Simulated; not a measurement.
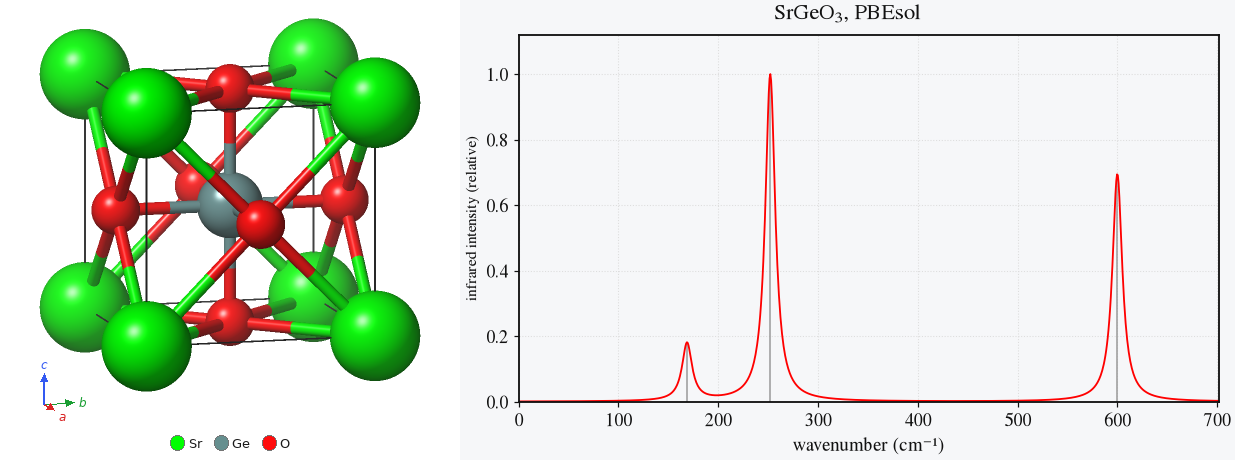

Infrared spectrum of the zone-centre phonons for SrGeO₃, space group Pm-3m (No. 221) (cell built by us, not taken from a database). Lines are broadened by Lorentzians of 12 cm⁻¹ full width; the spectrum is scaled to its strongest line. These are zero-field (TO) frequencies; inactive modes don't show. The conventional cell is drawn beside the plot.

The strongest infrared line is at 252.1 cm⁻¹, followed by 600.0 (70 % of it) and 168.7 (18 % of it).

Computed with an electronic-structure code: perturbation theory at the zone centre of a relaxed insulator, optical modes (intensities summed over a level), dielectric tensors and Born charges, a negative frequency is imaginary, spin-unpolarised plane waves. Level: PBEsol.

```
            setting   value
periodic directions       3
         potentials     PAW
        wave cutoff  420 eV
             k mesh   6×6×6
```

Starting cell:
```
CELL_PARAMETERS angstrom
3.80335 0.00000 0.00000
0.00000 3.80335 0.00000
0.00000 0.00000 3.80335
ATOMIC_POSITIONS crystal
Sr 0.00000 0.00000 0.00000
Ge 0.50000 0.50000 0.50000
O 0.50000 0.50000 0.00000
O 0.50000 0.00000 0.50000
O 0.00000 0.50000 0.50000
```

Caveats: response not fully shown to be converged on the k mesh.

Timing: the PBEsol phonon run behind this took 16 s of wall time on 4 threads of Intel Xeon 6975P-C (Granite Rapids), with a peak memory of 0.82 GiB. Launch command: `dft run input.yaml --threads 4 --pin off --max-ram 7372MiB --backend cpu --events-out ev --progress --plain --runs-dir out`. The host was shared, so the time is rough. The program was a development build.
